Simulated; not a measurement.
## CuO₂: a changed input and its effect

System: CuO₂ (Fm-3m, 6 atoms in the cell).
Method of run A: DFT PBEsol, scalar-relativistic, plane waves, PAW, spin-polarised.

The structure was built on a prototype by a generator; it need not be a known phase. Text and figures count atoms from 1; the logs count them from 0 in places.

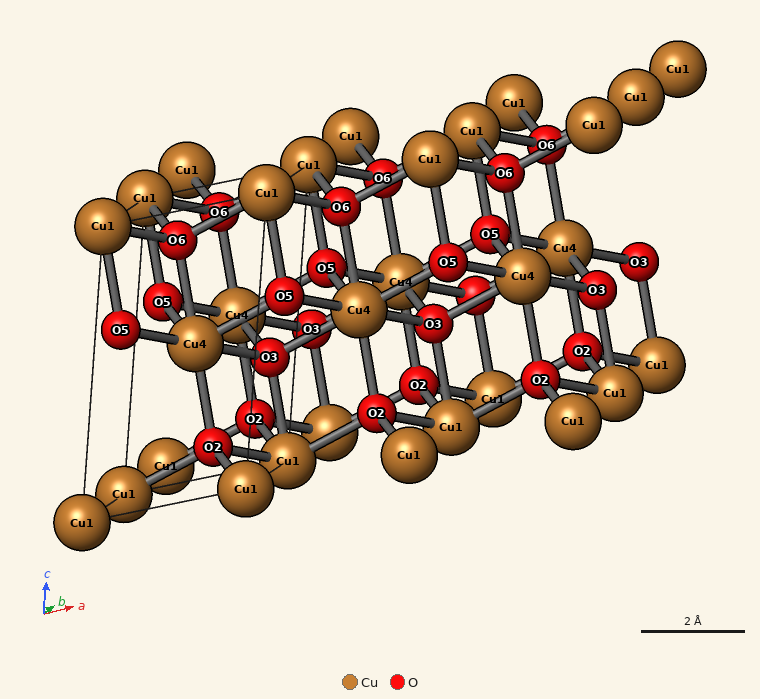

The structure as given in the input (ball-and-stick view of the reduced cell, repeated 3 × 2 × 1, seen slightly off an axis; atoms are numbered from 1 in the order of the input). An atom can appear more than once, as a periodic image. Near neighbours in the periodic cell (some may lie outside the picture): Cu has 8 O at 2.07 Å; O has 4 Cu at 2.07 Å.

### The input, run A
```yaml
crystal:
  lattice:
    - [0.0, 2.3844798727, 2.3844798727]
    - [2.3844798727, 0.0, 2.3844798727]
    - [4.7689597454, 4.7689597454, 0.0]
  atoms:
    - { symbol: Cu, position: [0.0, 1.0, 1.0], spin: 1.0 }
    - { symbol: O, position: [0.25, 0.25, 0.125] }
    - { symbol: O, position: [0.75, 0.75, 0.375] }
    - { symbol: Cu, position: [0.0, 1.0, 0.5], spin: -1.0 }
    - { symbol: O, position: [0.25, 0.25, 0.625] }
    - { symbol: O, position: [0.75, 0.75, 0.875] }
basis:
  ecutwfc: 420
kpoints:
  mp_grid: { grid: [16, 16, 8] }
hamiltonian:
  xc: pbesol
scf:
  occupations: { method: gaussian, width: 0.1 }
  lower_state_search: "off"
output:
  forces: true
  stress: true
  eigenvalues: true
  populations: true
  write_density: true
  write_potential: true
  elf: true
  volumetric_format: npy
magnetization:
  spin_polarized: true
```

Command:
```bash
dft run input.yaml --threads 1 --pin off --max-ram 2560MiB --backend cpu --events-out ev --progress --plain --runs-dir out
```

Hardware: 1 thread of Intel Xeon (Sapphire Rapids), 32 GiB of memory available, shared host.

### Output, shortened to warnings, some set-up lines, iterations and results (run A)
```
Basis set: ecut = 420 eV, 1075 PW (Γ), exchange–correlation on 48×48×96 points (8 copies of the dense FFT grid, shifted against one another)
Symmetry: 12 space group operations
k-points: 213 of 2048
Initial density: superposition of atomic densities (chi_scale 0.1, normalization cell, long waves kept (reshape's long-wave potential 0.00 eV rms))
[...]
SCF iter   1: F=—  HF=-15409.222562 eV  |F-HF|=—  |Δ(HF+E_count)|=         —  Δρ=8.17e-2 (↑8.17e-2 ↓8.17e-2)  dr2=3.95e0  dr2_m=2.14e0  M=0.000 μB ∫|m|=0.951 μB  β_m=0.30  …
SCF iter   2: F=—  HF=-15409.480388 eV  |F-HF|=—  |Δ(HF+E_count)|=   2.58e-1  Δρ=6.58e-2 (↑6.58e-2 ↓6.58e-2)  dr2=5.29e0  dr2_m=9.99e-2  M=0.000 μB ∫|m|=1.826 μB  β_m=0.30  …
SCF iter   3: F=—  HF=-15409.278820 eV  |F-HF|=—  |Δ(HF+E_count)|=   2.02e-1  Δρ=3.02e-2 (↑3.02e-2 ↓3.02e-2)  dr2=1.99e-1  dr2_m=2.94e-1  M=0.000 μB ∫|m|=1.612 μB  β_m=0.30  …
SCF iter   4: F=—  HF=-15409.736338 eV  |F-HF|=—  |Δ(HF+E_count)|=   4.58e-1  Δρ=2.76e-2 (↑2.76e-2 ↓2.76e-2)  dr2=1.06e0  dr2_m=6.51e-2  M=0.000 μB ∫|m|=1.870 μB  β_m=1.00  …
SCF iter   5: F=—  HF=-15409.694530 eV  |F-HF|=—  |Δ(HF+E_count)|=   4.18e-2  Δρ=9.56e-3 (↑9.56e-3 ↓9.56e-3)  dr2=2.28e-2  dr2_m=4.00e-2  M=0.000 μB ∫|m|=2.003 μB  β_m=0.30  …
[... 9 lines ...]
SCF iter  15: F=—  HF=-15409.768149 eV  |F-HF|=—  |Δ(HF+E_count)|=   1.37e-6  Δρ=3.46e-5 (↑3.46e-5 ↓3.46e-5)  dr2=3.59e-8  dr2_m=5.80e-7  M=0.000 μB ∫|m|=2.698 μB  β_m=0.97  …
SCF iter  16: F=—  HF=-15409.768149 eV  |F-HF|=—  |Δ(HF+E_count)|=   3.73e-7  Δρ=1.62e-5 (↑1.62e-5 ↓1.62e-5)  dr2=1.54e-7  dr2_m=6.73e-8  M=0.000 μB ∫|m|=2.698 μB  β_m=0.98  …
SCF iter  17: F=-15409.768149 eV  HF=-15409.768149 eV  |F-HF|=4.30e-8  |Δ(HF+E_count)|=   2.77e-8  Δρ=7.15e-6 (↑7.15e-6 ↓7.15e-6)  dr2=4.47e-8  dr2_m=8.19e-9  M=0.000 μB …
SCF iter  18: F=-15409.768149 eV  HF=-15409.768149 eV  |F-HF|=2.81e-8  |Δ(HF+E_count)|=   2.56e-9  Δρ=4.89e-6 (↑4.89e-6 ↓4.89e-6)  dr2=2.92e-8  dr2_m=2.20e-9  M=0.000 μB …
SCF 1 converged in 18 iterations: F = -15409.768149 eV  dr2 = 2.92e-8
SCF converged after 18 iterations
Magnetization: 0.0000 μB (31.0000 up, 31.0000 down)
Absolute magnetization: 2.6956 μB (∫|ρ↑−ρ↓|, with the PAW one-centre terms)
Spin contamination: 1.1368 ħ² per cell (⟨S²⟩ above its minimum at these occupations)
Per-site moments (μB) at R_I (Å): [(0.49079963865234383, 0.8518208096354895), (0.3882028369064754, 0.8518208096354898), (-0.38820283690647567, 0.8518208096354898), (-0.490799638652344, 0.8518208096354898), (-0.3882028369064754, 0.8518208096354898), (0.38820283690647556, 0.8518208096354895)]
Free energy (F): -15409.768149 eV
Harris-Foulkes:  -15409.768149 eV  (|F-HF|=2.81e-8)
Internal energy: -15409.714693 eV  (E = F + TS)
E sigma→0 (E₀):  -15409.741421 eV
Entropy (-TS):   -0.053456 eV (-8.909 meV/atom)
Fermi energy:    10.386287 eV
--- Per-component energies (eV) ---
  E_band       = -926.295056
  E_kinetic    = 1276.513425
  E_local      = -10453.086803  (includes V_loc(G=0)·N_el)
  E_nonlocal   = 961.053433
  E_hartree    = 4443.224757
  E_xc         = -464.423437
  E_vxc        = -598.137960  (∫ρ·V_xc dr)
  E_paw        = -3838.136146  (= ΣΔE_a)
  E_vpaw       = -999.078948  (= ΣTr[D̂ρ^β])
  E_aug_tail   = 0.009760  (compensation charges beyond the density's cutoff)
  E_ewald      = -7335.423239
  E_core_change = 0.553556  (= ΣΔE_core)
  E_smearing   = -0.053456  (= −TS)
  E_closure    = 0.000000  (closes the sum)
  Σ components = -15409.768149   (vs F -15409.768149, Δ=0.00e0)
--- Forces (eV/Å), atoms counted from 1 ---
  atom   1  Cu     0.00000000    -0.00000000     0.00000000
  atom   2  O      0.07694065     0.07694065    -0.07694065
  atom   3  O     -0.07694065    -0.07694065     0.07694065
  atom   4  Cu     0.00000000     0.00000000     0.00000000
  atom   5  O      0.07694065     0.07694065    -0.07694065
  atom   6  O     -0.07694065    -0.07694065     0.07694065
  max |Σ_I F_I| component: 1.39e-17 eV/Å
--- Stress (GPa, compression-positive) ---
       -0.372898      -1.325269       1.325269
       -1.325269      -0.372898       1.325269
        1.325269       1.325269      -0.372898
  P = ⅓ Tr σ = -0.3729 GPa (-3.729 kbar)
--- Löwdin populations: 6 sites ---
  site symbol       q [e]    m [muB]
     0     Cu     17.6587     0.4173
     1      O      6.5969     0.4473
     2      O      6.5969    -0.4473
     3     Cu     17.6587    -0.4173
     4      O      6.5969    -0.4473
     5      O      6.5969     0.4473
  spilling = 0.004756 (of n_electrons = 62.000000)
```

The input of run B differs as follows (lines with − go, lines with + come):
```diff
-  ecutwfc: 420
+  ecutwfc: 500
-  xc: pbesol
+  xc: r2scan
-  write_density: true
-  write_potential: true
-  elf: true
-  volumetric_format: npy
```

How does run B compare with run A?

The total energies belong to different methods, so their difference says nothing on which is more stable or more accurate. The pressure goes from −0.37 to 1.95 GPa. The largest force goes from 0.133 to 0.013 eV/Å. The functional changes from PBEsol to r2SCAN. The SCF takes 23 iterations against 18. The plane waves at Γ go from 1075 to 1401. On the same kind of shared host run B took about 2.2 times as long.

### Output, shortened to warnings, some set-up lines, iterations and results (run B)
```
Basis set: ecut = 500 eV, 1401 PW (Γ), exchange–correlation on 100×100×200 points (64 copies of the dense FFT grid, shifted against one another)
Symmetry: 12 space group operations
k-points: 213 of 2048
Initial density: superposition of atomic densities (chi_scale 0.1, normalization cell, long waves kept (reshape's long-wave potential 0.00 eV rms))
[...]
SCF iter   1: F=-15520.530104 eV  HF=-15524.336283 eV  |F-HF|=3.81e0  |Δ(HF+E_count)|=         —  Δρ=8.06e-2 (↑8.06e-2 ↓8.06e-2)  dr2=4.35e0  dr2_τ=2.64e-2  dr2_m=1.82e0  …
SCF iter   2: F=-15520.356056 eV  HF=-15524.768126 eV  |F-HF|=4.41e0  |Δ(HF+E_count)|=   4.32e-1  Δρ=6.80e-2 (↑6.80e-2 ↓6.80e-2)  dr2=5.86e0  dr2_τ=6.14e-2  dr2_m=2.27e-1  …
SCF iter   3: F=-15525.055878 eV  HF=-15524.611798 eV  |F-HF|=4.44e-1  |Δ(HF+E_count)|=   1.56e-1  Δρ=2.78e-2 (↑2.78e-2 ↓2.78e-2)  dr2=5.85e-1  dr2_τ=1.75e-2  dr2_m=1.16e-1  …
SCF iter   4: F=-15525.318090 eV  HF=-15525.294099 eV  |F-HF|=2.40e-2  |Δ(HF+E_count)|=   6.82e-1  Δρ=1.59e-2 (↑1.59e-2 ↓1.59e-2)  dr2=1.81e-1  dr2_τ=2.91e-3  dr2_m=8.26e-2  …
SCF iter   5: F=-15525.348283 eV  HF=-15525.357537 eV  |F-HF|=9.25e-3  |Δ(HF+E_count)|=   6.34e-2  Δρ=1.31e-2 (↑1.31e-2 ↓1.31e-2)  dr2=1.92e-1  dr2_τ=1.80e-3  dr2_m=3.56e-2  …
[... 14 lines ...]
SCF iter  20: F=-15525.567270 eV  HF=-15525.567271 eV  |F-HF|=7.61e-7  |Δ(HF+E_count)|=   9.66e-6  Δρ=3.77e-5 (↑3.77e-5 ↓3.77e-5)  dr2=1.30e-6  dr2_τ=7.77e-9  dr2_m=2.88e-7  …
SCF iter  21: F=-15525.567271 eV  HF=-15525.567271 eV  |F-HF|=2.43e-7  |Δ(HF+E_count)|=   4.57e-7  Δρ=1.68e-5 (↑1.68e-5 ↓1.68e-5)  dr2=3.07e-7  dr2_τ=1.67e-9  dr2_m=3.98e-8  …
SCF iter  22: F=-15525.567271 eV  HF=-15525.567271 eV  |F-HF|=1.42e-7  |Δ(HF+E_count)|=   2.75e-7  Δρ=8.52e-6 (↑8.52e-6 ↓8.52e-6)  dr2=6.61e-8  dr2_τ=4.17e-10  dr2_m=1.52e-8  …
SCF iter  23: F=-15525.567271 eV  HF=-15525.567271 eV  |F-HF|=1.56e-8  |Δ(HF+E_count)|=   1.95e-7  Δρ=1.28e-6 (↑1.28e-6 ↓1.28e-6)  dr2=8.26e-10  dr2_τ=2.26e-11  …
SCF 1 converged in 23 iterations: F = -15525.567271 eV  dr2 = 8.26e-10
this state was not tested for a lower state beside it, because the mixer in use, unlike msr1, does not test its closes by its own steps (another_mixer; see scf.mixing.algorithm and scf.lower_state_search)
SCF converged after 23 iterations
Magnetization: 0.0000 μB (31.0000 up, 31.0000 down)
Absolute magnetization: 3.7680 μB (∫|ρ↑−ρ↓|, with the PAW one-centre terms)
Spin contamination: 1.9706 ħ² per cell (⟨S²⟩ above its minimum at these occupations)
Per-site moments (μB) at R_I (Å): [(0.823868341047707, 0.8518208096354895), (0.3777376653567371, 0.8518208096354898), (-0.37773766535673725, 0.8518208096354898), (-0.8238683410477071, 0.8518208096354898), (-0.3777376653567371, 0.8518208096354898), (0.3777376653567369, 0.8518208096354895)]
Free energy (F): -15525.567271 eV
Harris-Foulkes:  -15525.567271 eV  (|F-HF|=1.56e-8)
Internal energy: -15525.544826 eV  (E = F + TS)
E sigma→0 (E₀):  -15525.556049 eV
Entropy (-TS):   -0.022445 eV (-3.741 meV/atom)
Fermi energy:    10.266993 eV
--- Per-component energies (eV) ---
  E_band       = -1004.983340
  E_kinetic    = 1281.894025
  E_local      = -10466.307837  (includes V_loc(G=0)·N_el)
  E_nonlocal   = 961.397615
  E_hartree    = 4458.663374
  E_xc         = -456.366445
  E_vxc        = -663.807093  (∫ρ·V_xc dr)
  E_paw        = -3968.675946  (= ΣΔE_a)
  E_vpaw       = -1079.132703  (= ΣTr[D̂ρ^β])
  E_aug_tail   = 0.003607  (compensation charges beyond the density's cutoff)
  E_vtau       = 43.641635  (kinetic-family band-sum trace: ∫τ·v_τ [+ j·A + Jᵃ·Aᵃ] dr)
  E_ewald      = -7335.423239
  E_core_change = -0.729980  (= ΣΔE_core)
  E_smearing   = -0.022445  (= −TS)
  E_closure    = -0.000000  (closes the sum)
  Σ components = -15525.567271   (vs F -15525.567271, Δ=0.00e0)
--- Forces (eV/Å), atoms counted from 1 ---
  atom   1  Cu     0.00000000    -0.00000000     0.00000000
  atom   2  O      0.00737067     0.00737067    -0.00737067
  atom   3  O     -0.00737067    -0.00737067     0.00737067
  atom   4  Cu     0.00000000    -0.00000000     0.00000000
  atom   5  O      0.00737067     0.00737067    -0.00737067
  atom   6  O     -0.00737067    -0.00737067     0.00737067
  max |Σ_I F_I| component: 1.82e-17 eV/Å
--- Stress (GPa, compression-positive) ---
        1.947998      -2.163153       2.163153
       -2.163153       1.947998       2.163153
        2.163153       2.163153       1.947998
  P = ⅓ Tr σ = 1.9480 GPa (19.480 kbar)
--- Löwdin populations: 6 sites ---
  site symbol       q [e]    m [muB]
     0     Cu     17.5711     0.6916
     1      O      6.6400     0.4328
     2      O      6.6400    -0.4328
     3     Cu     17.5711    -0.6916
     4      O      6.6400    -0.4328
     5      O      6.6400     0.4328
[...]
```

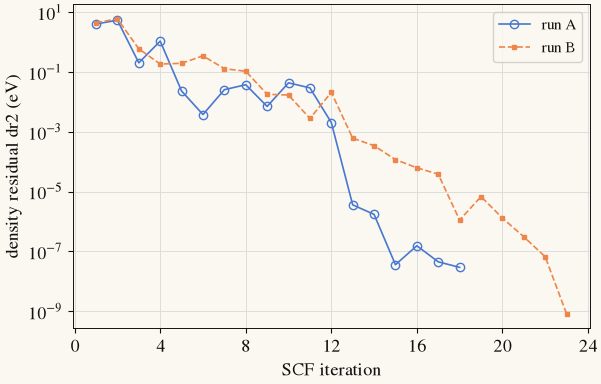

Convergence of the two runs: density residual dr2 against the SCF iteration. Run A takes 18 iterations in all, and run B takes 23.

### The two runs side by side

| quantity | run A | run B |
| --- | --- | --- |
| outcome | converged | converged |
| free energy per atom (eV) | −2568.2947 | −2587.5945 |
| energy per atom, smearing taken to zero (eV) | −2568.2902 | −2587.5927 |
| gap on the mesh (eV) | 0.00 | 0.00 |
| net moment of the cell (μB) | 0.00 | 0.00 |
| absolute moment of the cell (μB) | 2.70 | 3.77 |
| pressure (GPa) | −0.37 | 1.95 |
| largest force (eV/Å) | 0.133 | 0.013 |
| SCF iterations | 18 | 23 |
| irreducible k-points | 213 | 213 |
| plane waves at Γ | 1075 | 1401 |
| wall time (shared host) | 37 s | 81 s |

For run B: The electronic state found may not be the lowest one. Warnings: no lower state was ruled out.
